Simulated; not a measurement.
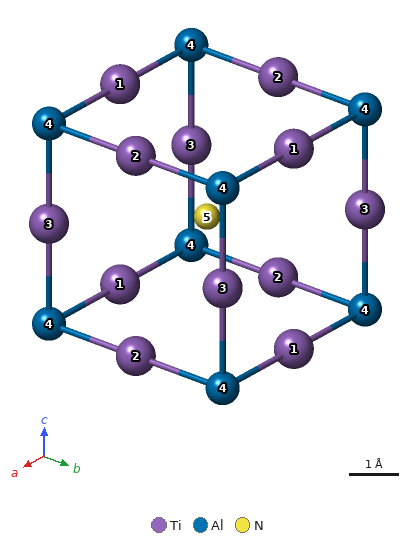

*The input geometry (ball-and-stick view of the cell of the calculation, seen at an oblique angle; atoms are numbered from 1 in the order of the input).*

Band-structure calculation, with input and output: Ti3AlN

- system: Ti3AlN (Pm-3m, 5 atoms in the cell)
- method: DFT PBE, scalar-relativistic, plane waves, PAW, spin-polarised

The structure was made by a generator, so it may or may not be a known phase. Figures and captions count atoms from 1; the log counts them from 0 in places.

**Input file**
```yaml
crystal:
  lattice:
    - [4.6692762053, 0.0, 0.0]
    - [0.0, 4.6692762053, 0.0]
    - [0.0, 0.0, 4.6692762053]
  atoms:
    - { symbol: Ti, position: [0.5, 0.0, 0.0], spin: 0.61 }
    - { symbol: Ti, position: [0.0, 0.5, 0.0], spin: 0.61 }
    - { symbol: Ti, position: [0.0, 0.0, 0.5], spin: 0.61 }
    - { symbol: Al, position: [0.0, 0.0, 0.0] }
    - { symbol: "N", position: [0.5, 0.5, 0.5], spin: -0.48 }
basis:
  ecutwfc: 420
kpoints:
  mp_grid: { grid: [8, 8, 8] }
  band_path:
    path:
      - [[0.0, 0.0, 0.0], [0.0, 0.5, 0.0], [0.5, 0.5, 0.0], [0.0, 0.0, 0.0], [0.5, 0.5, 0.5], [0.0, 0.5, 0.0]]
      - [[0.5, 0.5, 0.5], [0.5, 0.5, 0.0]]
    npoints: 14
hamiltonian:
  xc: pbe
scf:
  occupations: { method: gaussian, width: 0.1 }
  n_extra_bands: 12
output:
  forces: true
  stress: true
  eigenvalues: true
  populations: true
  dos: { projected: true, de: 0.02, nscf_kmesh: { grid: [10, 10, 10] } }
  bader: true
  write_density: true
  write_potential: true
  elf: true
  volumetric_format: npy
magnetization:
  spin_polarized: true
checkpoint:
  read: start.run
  write: ck
  compress: false
  write_wavefunctions: false
  write_every: 100000
```

Run as:
```bash
dft run input.yaml --threads 1 --pin off --max-ram 2560MiB --backend cpu --events-out ev --progress --plain --runs-dir out
```

**The program's output**
```
Warning: checkpoint.read: spin seed differs: saved 1b7784050b04…, current 08e02b62bb0f…; the loaded state replaces the seed-built initial guess (but the starting_ns of a DFT+U solve that opens without the state's occupation matrices), so the run may converge into the producing seed's basin, or, where the symmetry group that follows from this deck's starting moments and starting_ns does not hold the saved magnetisation, lose that magnetisation at its first build. Where atoms have moved since the state was saved, this difference can also decide whether moments are moved with them. A self-consistent run of this deck without the state starts from its starting moments and, under a DFT+U term, its starting_ns
scf.n_extra_bands = 12 over 22 filled bands (N_el = 44.0): the run solves 34 bands
Engine: dft, x86_64-unknown-linux-gnu
Pseudopotentials: kind: paw
Pseudopotential: Ti, paw, valence charge 12, recommended cutoff 420 eV (normal), Ti.paw
Pseudopotential: Al, paw, valence charge 3, recommended cutoff 420 eV (normal), Al.paw
Pseudopotential: N, paw, valence charge 5, recommended cutoff 420 eV (normal), N.paw
Functional definition: PBE
  parameter kappa = 0.804
  parameter beta = 0.06672455060314922
  exchange = pbe_x(kappa = kappa, mu = beta*pi^2/3)
  correlation = pbe_c(beta = beta)
Crystal: 5 atoms, lattice volume = 101.800 Å³
Basis set: ecut = 420 eV, 1935 PW (Γ), exchange–correlation on 64×64×64 points (8 copies of the dense FFT grid, shifted against one another)
Bands: 34, of which v1, the nominal top of the filled ones, is band 22 counted from 1 (21 counted from 0)
Symmetry: 48 space group operations
Space group: Pm-3m (ITA 221), of the structure as read, at distance tolerance 4.7e-5 Å
Magnetic group: BNS 221.92 (UNI 1594), of the structure as read, at distance tolerance 4.7e-5 Å
k-points: 35 of 512
Non-local potential: Ti, projectors of the file, l = 0: 3, l = 1: 2, l = 2: 3, l = 3: 1
Non-local potential: Al, projectors of the file, l = 0: 2, l = 1: 2, l = 2: 1
Non-local potential: N, projectors of the file, l = 0: 2, l = 1: 2, l = 2: 1
PAW form: soft (Blöchl's): semilocal exchange-correlation on the pseudo side does not see the compensation charge
PAW one-centre angular grid: Ti, 590 points (default); XC on 64 Gauss nodes
PAW one-centre angular grid: Al, 110 points (default); XC on 64 Gauss nodes
PAW one-centre angular grid: N, 110 points (default); XC on 64 Gauss nodes
Initial density: read from a saved state, or passed on in memory by an earlier SCF of this step, an earlier step, the calling program or the single point that the run made first
Starting moments: Σ|m| = 2.31 μB on 4 of 5 sites; this step starts from the density that it was given
Initial wavefunctions: pseudopotential atomic-orbital guess
Functional: x = pbe(κ = 0.804, μ = 0.2195149727645171), c = pbe(β = 0.06672455060314922)
iter 1 solved again at ethr=2.15e-7 eV; its pass at ethr=3.10e-3 eV (dr2=9.47e-5 eV) is discarded
SCF iter   1: F=—  HF=-8411.871420 eV  |F-HF|=—  |Δ(HF+E_count)|=         —  Δρ=2.31e-7 (↑2.31e-7 ↓1.48e-7)  dr2=1.85e-10  dr2_m=5.82e-12  M=2.436 μB ∫|m|=3.331 μB  β_m=0.30  ethr=2.15e-7  ⟨swp⟩=2.9  Hψ=15158  notcnv=0
eigensolver tolerance schedule: the retry pair's looser diagonalisation over-reported the residual by 512688.60 of it (diagonalisation noise at an unbounded share of the residual, at the tolerance the schedule requests for it); recorded, not acted on — ethr = c·dr2/N_el stays at c = 1.0e-1
preconditioner: auto → Kerker (q_TF=auto, 2.372 Å⁻¹)  [metal: Δε(μ)=0.004 eV  Ē_g=4.364 eV  σ=0.100 eV  W_gap=0.02  n_scr=26 (ndim 8)  ℏωp=16.5 eV  f_vac=0.000  D(μ)=5.49/eV (n_scr^D=56)]
spin=Collinear: Kerker preconditioning applied to the charge; magnetization (m = ρ↑ − ρ↓) channel mixes plain (no charge-response kernel on spin).
SCF iter   2: F=-8411.871420 eV  HF=-8411.871420 eV  |F-HF|=6.73e-11  |Δ(HF+E_count)|=   4.24e-8  Δρ=1.89e-7 (↑1.89e-7 ↓6.70e-8)  dr2=8.99e-11  dr2_m=6.68e-12  M=2.436 μB ∫|m|=3.331 μB  ethr=1.00e-12  ⟨swp⟩=9.8  Hψ=12167  notcnv=0
SCF 1 converged in 2 iterations: F = -8411.871420 eV  dr2 = 8.99e-11
  greatest PAW one-centre occupation: 0.999 electrons in one spin orbital (limit 2), on the Ti atom at site 1 (counted from 0), in its partial waves of l = 0
NSCF: frozen V_eff on 86 k-points
NSCF: frozen V_eff on 56 k-points
SCF converged after 2 iterations
Magnetization: 2.4355 μB (23.2178 up, 20.7822 down)
Absolute magnetization: 3.3329 μB (∫|ρ↑−ρ↓|, with the PAW one-centre terms)
Spin contamination: 0.1383 ħ² per cell (⟨S²⟩ above its minimum at these occupations)
Per-site moments (μB) at R_I (Å): [(0.5541606656164899, 0.963038217343125), (0.55416066561649, 0.963038217343125), (0.5541606656164898, 0.963038217343125), (-0.0005757658477313436, 0.963038217343125), (-0.43588952306011064, 1.3619417080502558)]
Free energy (F): -8411.871420 eV
Harris-Foulkes:  -8411.871420 eV  (|F-HF|=6.73e-11)
Internal energy: -8411.843994 eV  (E = F + TS)
E sigma→0 (E₀):  -8411.857707 eV
Entropy (-TS):   -0.027427 eV (-5.485 meV/atom)
Fermi energy:    7.602073 eV
--- Per-component energies (eV) ---
  E_band       = -673.450643
  E_kinetic    = 952.911285
  E_local      = -3529.806111  (includes V_loc(G=0)·N_el)
  E_nonlocal   = 90.471248
  E_hartree    = 1405.369550
  E_xc         = -384.793386
  E_vxc        = -460.761065  (∫ρ·V_xc dr)
  E_paw        = -3738.778374  (= ΣΔE_a)
  E_vpaw       = -537.005549  (= ΣTr[D̂ρ^β])
  E_aug_tail   = 0.000427  (compensation charges beyond the density's cutoff)
  E_ewald      = -3207.218633
  E_smearing   = -0.027427  (= −TS)
  E_closure    = 0.000000  (closes the sum)
  Σ components = -8411.871420   (vs F -8411.871420, Δ=0.00e0)
--- Forces (eV/Å), atoms counted from 1 ---
  atom   1  Ti     0.00000000    -0.00000000     0.00000000
  atom   2  Ti     0.00000000    -0.00000000    -0.00000000
  atom   3  Ti     0.00000000    -0.00000000    -0.00000000
  atom   4  Al    -0.00000000     0.00000000    -0.00000000
  atom   5  N      0.00000000    -0.00000000    -0.00000000
  max |Σ_I F_I| component: 6.16e-29 eV/Å
--- Stress (GPa, compression-positive) ---
       -0.013637       0.000000       0.000000
        0.000000      -0.013637       0.000000
        0.000000       0.000000      -0.013637
  P = ⅓ Tr σ = -0.0136 GPa (-0.136 kbar)
--- Band table (eV; the first three rows and the last of 70) ---
  k-point 0 ↑: bands = ["-49.9678", "-49.9425", "-49.9425", "-26.3286", "-26.3286", "-26.3286", "-26.2897", "-26.2897", "-26.2897", "-26.0688", "-26.0688", "-26.0688", "-4.2710", "0.5880", "6.1151", "6.1151", "6.1151", "6.2112", "6.2552", "6.2552", "6.2552", "6.5007", "6.5007", "8.2586", "8.2586", "8.5318", "8.5318", "8.5318", "8.7725", "8.7725", "8.7725", "9.1839", "9.5065", "9.5065"]
  k-point 1 ↑: bands = ["-49.9669", "-49.9433", "-49.9425", "-26.3265", "-26.3265", "-26.3262", "-26.2905", "-26.2905", "-26.2899", "-26.0727", "-26.0701", "-26.0701", "-4.2595", "0.6620", "5.7318", "6.0854", "6.0854", "6.1377", "6.2575", "6.2699", "6.2699", "6.5862", "6.9019", "7.7972", "8.2633", "8.4877", "8.4877", "8.4968", "8.6283", "8.6283", "9.0712", "9.1153", "9.5067", "9.8034"]
  k-point 2 ↑: bands = ["-49.9645", "-49.9455", "-49.9424", "-26.3211", "-26.3211", "-26.3202", "-26.2928", "-26.2928", "-26.2903", "-26.0825", "-26.0733", "-26.0733", "-4.2314", "0.8575", "5.2452", "5.9974", "6.0193", "6.0193", "6.1952", "6.3078", "6.3078", "6.8232", "7.0602", "7.6550", "8.1379", "8.1379", "8.2746", "8.4097", "8.7715", "8.7715", "8.9172", "9.2528", "9.5070", "10.2775"]
  k-point 34 ↓: bands = ["-49.3294", "-49.3294", "-49.3294", "-25.7526", "-25.6575", "-25.6575", "-25.6575", "-25.5515", "-25.5515", "-25.5502", "-25.5502", "-25.5502", "-4.7979", "3.6279", "4.5256", "4.5256", "4.5256", "5.5907", "5.5907", "5.5907", "7.8186", "8.3313", "8.3313", "8.3313", "8.5418", "8.5418", "8.5418", "9.4026", "9.4026", "10.0156", "10.0156", "10.0156", "11.0968", "11.0968"]
--- Löwdin populations: 5 sites ---
  site symbol       q [e]    m [muB]
     0     Ti     11.3219     0.9208
     1     Ti     11.3219     0.9208
     2     Ti     11.3219     0.9208
     3     Al      3.8645     0.0181
     4      N      5.7690    -0.4815
  spilling = 0.009109 (of n_electrons = 44.000000)
--- Bader charges: 5 sites ---
  site symbol  charge [e]  shift [e]    m [muB]
     0     Ti      0.7407     0.0009     0.8515
     1     Ti      0.7407     0.0009     0.8515
     2     Ti      0.7407     0.0009     0.8515
     3     Al     -1.0877     0.0028     0.2287
     4      N     -1.1343     0.0000    -0.3475
  estimated error of the sums over rays = 1.1e-3 e
```

**File populations.tsv**
```
# site	symbol	l	j	q_up	q_dn
# orbitals = lowdin
# n_electrons = 44.000000
# spilling = 0.009109
0	Ti	0_3S	-	0.928657	0.929752
0	Ti	0_4S	-	0.327856	0.267958
0	Ti	1_3P	-	2.989750	2.988262
0	Ti	2_3D	-	1.875076	1.014562
1	Ti	0_3S	-	0.928657	0.929752
1	Ti	0_4S	-	0.327856	0.267958
1	Ti	1_3P	-	2.989750	2.988262
1	Ti	2_3D	-	1.875076	1.014562
2	Ti	0_3S	-	0.928657	0.929752
2	Ti	0_4S	-	0.327856	0.267958
2	Ti	1_3P	-	2.989750	2.988262
2	Ti	2_3D	-	1.875076	1.014562
3	Al	0_3S	-	0.541809	0.553247
3	Al	1_3P	-	1.399534	1.369956
4	N	0_2S	-	0.991377	0.967264
4	N	1_2P	-	1.652369	2.158010
```

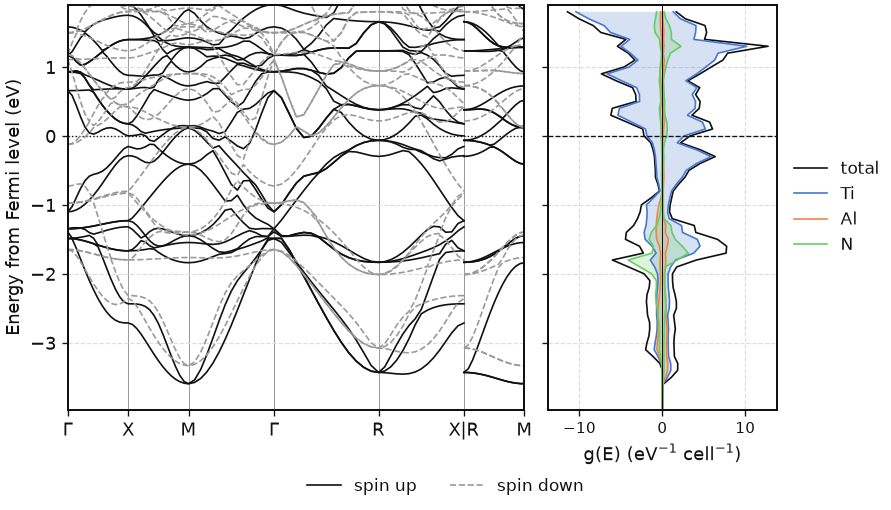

*Band structure along Γ–X–M–Γ–R–X|R–M and density of states (projected on Löwdin-orthogonalised atomic shells), with energies from the Fermi level.*

Bands cross the Fermi level: a metal at this level of theory.

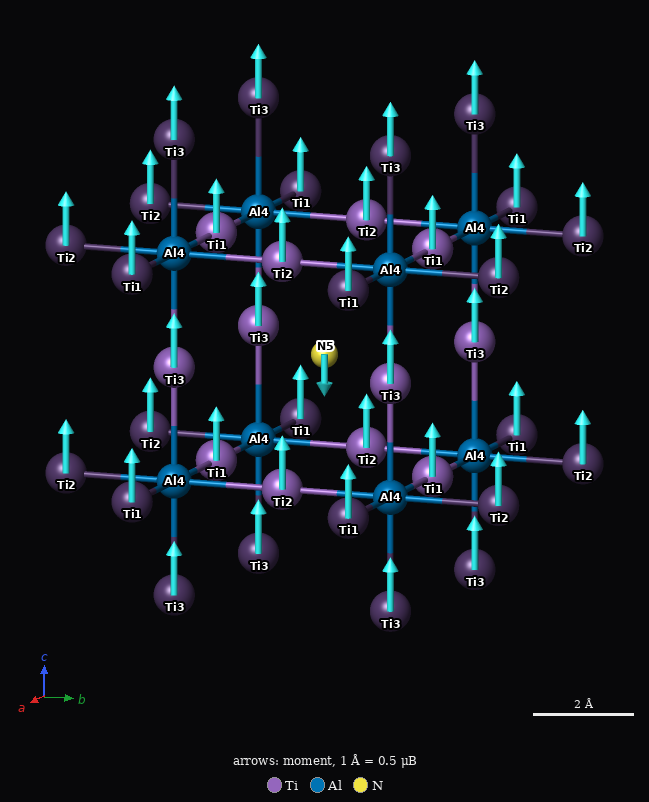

*Magnetic moments of the sites as teal arrows (ball-and-stick view of the cell of the calculation, seen slightly off an axis; neighbours outside the cell are drawn fainter; atoms are numbered from 1 in the order of the input); small moments hardly show. The run is collinear, so the axis drawn is arbitrary.*

Site moments: all 3 Ti atoms (0.55 μB); N5 (−0.44 μB). They are counted near the atoms and needn't add up to the moment of the cell.

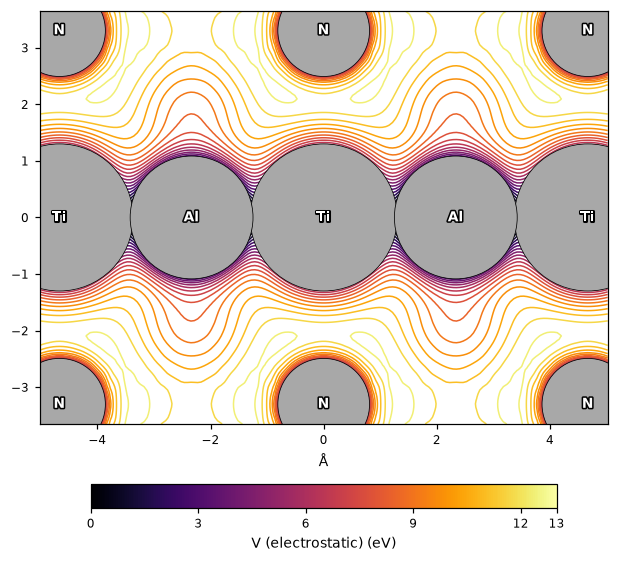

*Electrostatic potential (local pseudopotential plus Hartree) felt by an electron on the (110) plane of the conventional cell of the magnetic structure. Grey discs, where drawn, cover atomic cores.*

Atoms in the plane: Ti, Al and N. Outside the cores the potential energy rises away from the atoms and is highest about 1.4 Å from the nearest atoms; outside the discs it spans about 12 eV, and its zero is arbitrary. The plotted fields are those of the smooth pseudo-waves, so they aren't physical inside the PAW spheres.

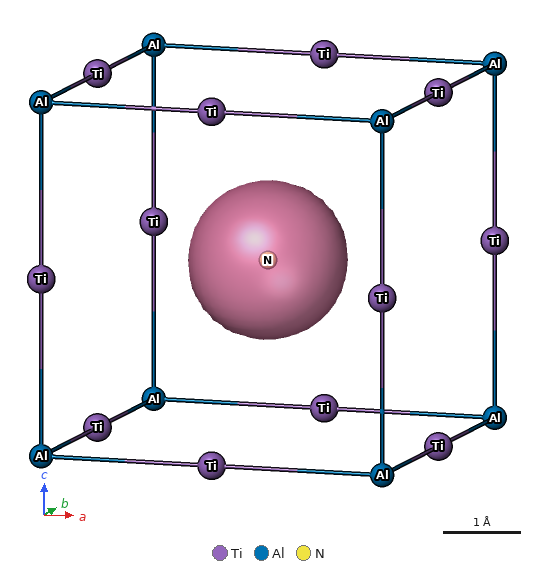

*Isosurfaces of the spin density at +0.02 (teal) and −0.02 e/Å³ (pink), seen slightly off an axis. Sticks mark near contacts. The outline is the cell set on symmetry axes of the magnetic structure.*

The largest spin moments sit on Ti: +0.6 μB (×3); N: −0.4 μB in one cell of 5 atoms: ferrimagnetic. The cell of the calculation (5 atoms) carries 2.4 μB net.

**Results in brief**

```json
{"quantity": "outcome", "value": "converged"}
{"quantity": "space group (tolerance 0.01 Å)", "value": "Pm-3m (221)"}
{"quantity": "electrons treated", "value": "44"}
{"quantity": "free energy", "value": "−8411.8714 eV"}
{"quantity": "Fermi energy", "value": "7.602 eV"}
{"quantity": "gap on the k-point mesh", "value": "none (metallic)"}
{"quantity": "net moment of the cell", "value": "2.44 μB"}
{"quantity": "integrated absolute moment", "value": "3.33 μB"}
{"quantity": "pressure", "value": "−0.01 GPa"}
{"quantity": "largest force (length of the vector)", "value": "under 0.001 eV/Å"}
{"quantity": "hardware", "value": "1 thread of Intel Xeon (Granite Rapids), 192 GiB of memory available, shared host"}
{"quantity": "wall time", "value": "58 s"}
{"quantity": "peak memory", "value": "0.56 GiB"}
```

**Notes**

The program warns: no lower state was ruled out.
